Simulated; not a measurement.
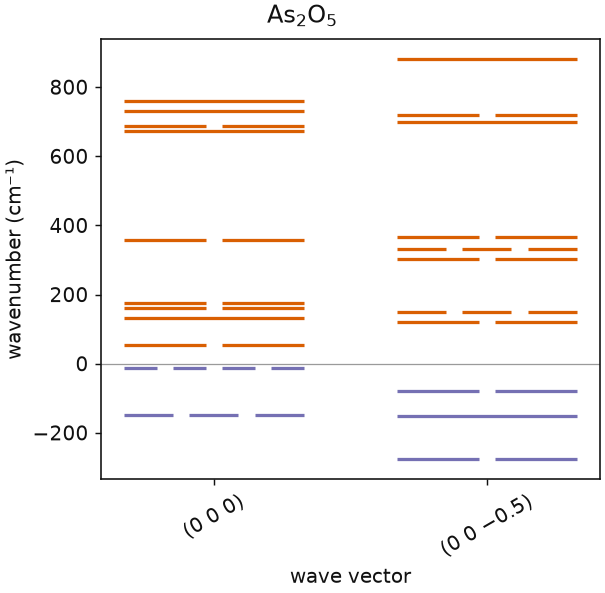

Plotted: phonon frequencies at several wave vectors (in fractions of the reciprocal vectors of the given cell) for As₂O₅, space group P6/mmm (No. 191) (cell built by us, not taken from a database). Imaginary frequencies are drawn as negative.

Starting cell:
```
CELL_PARAMETERS angstrom
6.13596 0.00000 0.00000
-3.06798 5.31390 0.00000
0.00000 0.00000 3.58784
ATOMIC_POSITIONS crystal
As 0.33333 0.66667 0.50000
As 0.66667 0.33333 0.50000
O 0.33333 0.66667 0.00000
O 0.00000 0.50000 0.50000
O 0.50000 0.50000 0.50000
O 0.50000 0.00000 0.50000
O 0.66667 0.33333 0.00000
```

Calculation: harmonic phonon frequencies at the irreducible points of a q mesh with atoms at rest in the given cell, q in fractions of the reciprocal cell vectors, no long-range term at q = 0, imaginary frequencies are negative, the first points where there are many; plane waves with PAW datasets. Level: PBE, no spin polarisation.

wave cutoff 420 eV; k mesh 6×6×10; occupations Fermi–Dirac; smearing width 0.15 eV; pressure 0 GPa; phonon method linear response; q mesh 1×1×2.

Is the structure dynamically stable by these modes?

Nine modes are imaginary at (0 0 0) and (0 0 −0.5), the softest at 276.2i cm⁻¹, so the structure is dynamically unstable.

Where does the highest mode lie?

The highest mode among the wave vectors computed lies at 880.0 cm⁻¹, at (0 0 −0.5).

Keep in mind: levels loosely converged; metal sensitive to the k mesh; vibrations at or below zero.

The computed values:

```
        at  frequency (cm⁻¹)
   (0 0 0)            -149.7
   (0 0 0)            -146.2
   (0 0 0)            -146.2
   (0 0 0)             -12.2
   (0 0 0)               0.0
   (0 0 0)               0.0
   (0 0 0)               0.0
   (0 0 0)              53.6
   (0 0 0)              53.6
   (0 0 0)             131.0
   (0 0 0)             162.0
   (0 0 0)             162.0
   (0 0 0)             176.4
   (0 0 0)             176.4
   (0 0 0)             358.6
   (0 0 0)             358.6
   (0 0 0)             671.8
   (0 0 0)             688.1
   (0 0 0)             688.1
   (0 0 0)             729.5
   (0 0 0)             759.7
(0 0 -0.5)            -276.2
(0 0 -0.5)            -276.2
(0 0 -0.5)            -150.7
(0 0 -0.5)             -79.7
(0 0 -0.5)             -79.7
(0 0 -0.5)             119.9
(0 0 -0.5)             119.9
(0 0 -0.5)             148.1
(0 0 -0.5)             155.0
(0 0 -0.5)             155.0
(0 0 -0.5)             303.9
(0 0 -0.5)             314.2
(0 0 -0.5)             332.9
(0 0 -0.5)             332.9
(0 0 -0.5)             340.5
(0 0 -0.5)             367.1
(0 0 -0.5)             367.1
(0 0 -0.5)             700.1
(0 0 -0.5)             719.2
(0 0 -0.5)             719.2
(0 0 -0.5)             880.0
```

Timing: the PBE phonon run behind this needed 8.8 min on one thread of Arm Neoverse V1, with a peak memory of 1.4 GiB. The command was `dft run input.yaml --threads 1 --pin off --max-ram 2560MiB --backend cpu --events-out ev --progress --plain --runs-dir out`. The host was shared, and the program was a development build.
